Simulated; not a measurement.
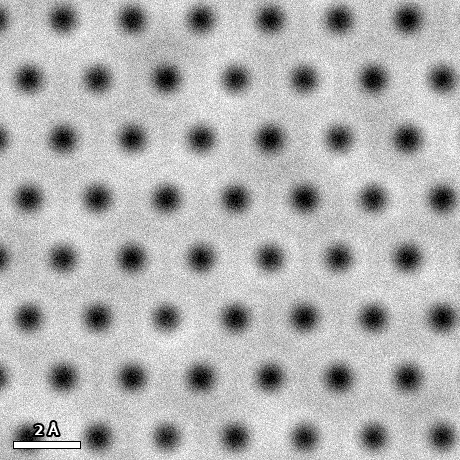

HRTEM-like image of Pt (Pm-3m, No. 221) along [111]. Simulated in the weak-phase-object approximation with neutral-atom potentials: 300 kV, Cs = 40 µm, defocus −106 Å (negative is underfocus), defocus spread 8 Å, aperture 1.15 1/Å. Shot noise and the speckle of an amorphous layer were added. Model: the input geometry of an electronic-structure calculation (not necessarily at equilibrium); the starting structure was generated, so it need not be a known form of this composition.

### Do the atom columns appear dark or bright, and why?

Dark. With positive Cs and underfocus sin χ is negative over the pass band, so the strongest columns (Pt) come out darker than the background.

### What point resolution do these settings give, and which lattice spacings pass?

About 0.9 Å (0.66 |Cs|^(1/4) λ^(3/4) with λ = 0.0197 Å). The spacings that carry visible contrast are {110} at 1.82 Å, {211} at 1.05 Å, {220} at 0.91 Å.

The calculation behind this took 1.3 s of wall time on 2 threads of Arm Neoverse V2. The host was shared, and the program was a development build.
